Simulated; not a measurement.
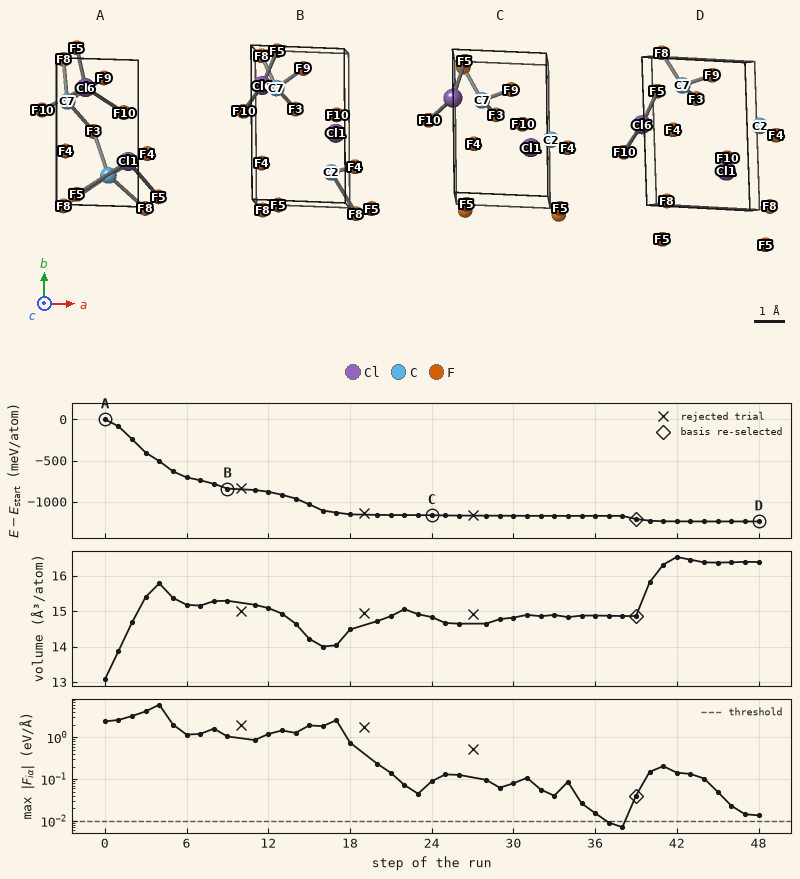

Frames of a relaxation of a crystal of CClF3 (built on the BiSbTe3-160 type type), marked on the history of the run. Style: ball-and-stick. Shown: the cell of the calculation, reduced to other axes, along the c axis. Lengths and directions refer to the drawn axes.

Case: shaken.

All numbers below come from DFT, PBEsol, plane waves, PAW.

Input file:
```yaml
crystal:
  lattice:
    - [2.9571451271, 1.6432317965, 18.7967552238]
    - [-1.3526567626, 0.7721544183, 9.3837211008]
    - [0.0201230023, -1.6621270925, 9.3969905614]
  atoms:
    - { symbol: Cl, position: [0.3069878694, 0.5924464412, 0.5712161035] }
    - { symbol: C, position: [0.2076247081, 0.3598934103, 0.428702431] }
    - { symbol: F, position: [0.5048124639, 1.1256304973, 0.9496274441] }
    - { symbol: F, position: [0.3651393591, 0.8542964741, 0.7455160861] }
    - { symbol: F, position: [0.0720137506, 0.2842859819, 0.1772020719] }
    - { symbol: Cl, position: [0.8018679089, 0.6320446689, 0.5546778054] }
    - { symbol: C, position: [0.7041653228, 0.3672500831, 0.4268976695] }
    - { symbol: F, position: [0.9901538616, 1.0339010306, 1.0959549075] }
    - { symbol: F, position: [0.8715542206, 0.8636601316, 0.7120801175] }
    - { symbol: F, position: [0.6400354214, 0.1380191338, 0.1829697347] }
kpoints:
  mp_grid: { grid: [4, 8, 8] }
hamiltonian:
  xc: pbesol
scf:
  occupations: { method: fermi_dirac, width: 0.05 }
relax:
  f_tol: 0.01
  cell: {}
  max_steps: 120
```

Run as
```bash
dft run input.yaml --threads 2 --pin off --max-ram 2211MiB --backend cpu --events-out ev --progress --plain --runs-dir out
```

Q: What happens along the run?

A: The run was cut off at its time limit before the relaxation converged, so the last structure is only a point on the way. The largest move relative to the cell is that of C2, 2.23 Å along [1 1 0]. By element the largest moves are C 2.23 Å, Cl 1.86 Å, F 1.57 Å. Cell: a 2.795 → 3.530 Å (+26.3 %), b 4.982 → 5.039 Å (+1.2 %), c 9.512 → 9.414 Å (−1.0 %), α 94.5° → 94.7°, β 97.8° → 99.6°, γ 91.1° → 94.3°. Volume +25.3 %. Among the contacts that change: C2–F8 1.935 → 4.048 Å, Cl1–F5 2.310 → 3.659 Å, C2–C7 2.812 → 1.579 Å, Cl1–F5 (another image) 2.445 → 3.669 Å. New near contacts form: C2–C7 (2.81 → 1.58 Å), Cl1–Cl6 (2.77 → 2.12 Å). The space group stays P1 (No. 1). Over 44 accepted moves (48 points after the start) the energy falls by 1239 meV per atom. Largest force component: 2.4 eV/Å at the start, 0.014 eV/Å at the end. Pressure: 0.23 GPa at the start and 0.02 GPa at the end. The line search rejected the trial steps at points 10, 19, 27 of the run, counted from 0. At 1 point the geometry stayed and the basis and grid were re-selected for the new cell (energy shift of 38.4 meV per atom at most each time). Energy changes below include the shifts from bases selected anew. From step 0 to 9: Cl6 moves most (1.08 Å), volume +17.0 %, energy −840 meV per atom. From step 9 to 24: C2 moves most (1.32 Å), volume −3.0 %, energy −323 meV per atom. From step 24 to 48: F atoms move most (0.96 Å), volume +10.5 %, energy −75.6 meV per atom.

```tsv
step	E − E(0), meV/atom	largest force component, eV/Å	pressure, GPa	volume, Å³/atom	note
0	0.00	2.4068	0.23	13.074	
1	-83.59	2.6027	-2.42	13.874	
2	-240.64	3.2411	-4.47	14.684	
3	-404.07	4.1792	-4.88	15.400	
4	-507.17	6.0354	2.26	15.783	
5	-630.73	2.0183	-3.78	15.373	
6	-704.37	1.1644	-1.38	15.180	
7	-738.56	1.2049	0.55	15.154	
8	-782.40	1.6132	-0.31	15.281	
9	-840.22	1.0508	-0.26	15.292	
10	-831.44	1.9356	2.19	15.006	rejected
12	-878.12	1.1990	-0.48	15.087	
14	-960.64	1.2788	-2.29	14.648	
16	-1106.85	1.8550	0.74	14.002	
18	-1153.07	0.7488	0.78	14.482	
20	-1159.07	0.2338	-0.02	14.717	
22	-1161.06	0.0723	-0.20	15.055	
24	-1163.43	0.0891	0.05	14.832	
26	-1167.66	0.1266	-0.38	14.646	
28	-1168.55	0.0963	-0.06	14.648	
30	-1170.07	0.0796	0.14	14.817	
32	-1171.05	0.0565	-0.06	14.857	
34	-1171.37	0.0868	0.09	14.830	
36	-1171.30	0.0154	-0.02	14.875	
38	-1171.36	0.0071	0.00	14.862	
40	-1229.32	0.1497	1.43	15.811	
42	-1237.95	0.1430	-0.23	16.527	
44	-1238.96	0.1037	-0.03	16.374	
46	-1239.09	0.0232	0.03	16.375	
48	-1239.08	0.0136	0.02	16.385
```

Limits of the set-up: without a dispersion correction the spacing of layers or molecules that only dispersion holds together is unreliable.

The PBEsol relaxation behind this (10 atoms in its input) was stopped at its time limit after 25 min of wall time on 2 threads of Arm Neoverse V2, with a peak memory of 0.98 GiB. The host was shared with other jobs. The program was a development build.
